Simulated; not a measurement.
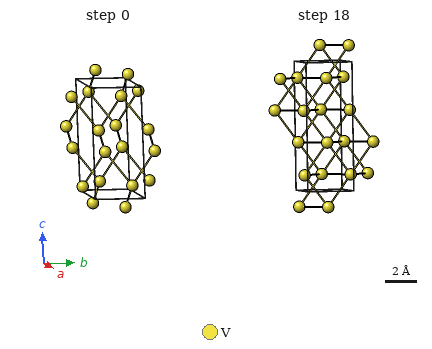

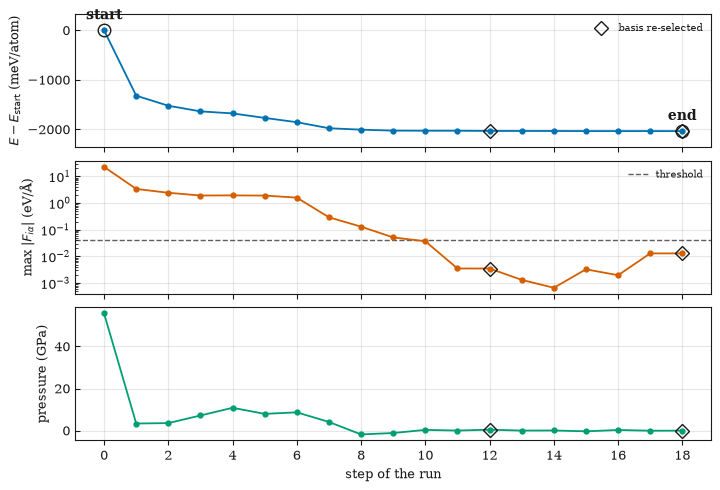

First and last geometry of a relaxation of crystalline V (built on the F_15 type) (coarse preliminary run), with the history of the run. Style: ball-and-stick. Shown: the conventional cell (2 times the calculation's cell), slightly off an axis. Lengths and directions refer to the drawn axes.

Case: F type (C2/c, No. 15).

The calculation used an electronic-structure code, DFT PBE, scalar-relativistic, plane waves, PAW. Settings: plane-wave cutoff 420 eV; k-point mesh 6 × 6 × 4; occupations gaussian; smearing width 0.1 eV; no spin polarisation; cell and atoms relaxed; force threshold 0.04 eV/Å; at most 70 steps.

Did the run converge, and what did it change?

It converged. After 16 accepted moves (18 points after the start) the energy has fallen by 2034 meV per atom. The largest force component goes from 23 to 0.013 eV/Å. Pressure: 55.68 GPa at the start and −0.01 GPa at the end. At 2 points the geometry stayed and the basis and grid were re-selected for the new cell (energy shift of 3.6 meV per atom at most each time). The largest moves relative to the cell, 0.61 Å, are those of V atoms. The drawn cell changes as follows: a 5.508 → 4.215 Å (−23.5 %), b 3.285 → 3.048 Å (−7.2 %), c 7.291 → 8.404 Å (+15.3 %), β 102.2° → 90.1°; the volume changes by −16.3 %. Among the contacts that change: V–V 4.191 → 2.975 Å, V–V 1.490 → 2.593 Å, V–V 3.207 → 2.601 Å, V–V 3.181 → 2.597 Å. New near contacts form: V–V (3.18 → 2.60 Å), V–V (3.21 → 2.60 Å). Among the angles between lasting bonds that change: V–V–V 151.4° → 179.8°, V–V–V 122.3° → 108.2°. The space group (tolerance 0.01 Å) goes from C2/c (No. 15) to I4/mmm (No. 139). The run took about 100 core-seconds on a shared host.
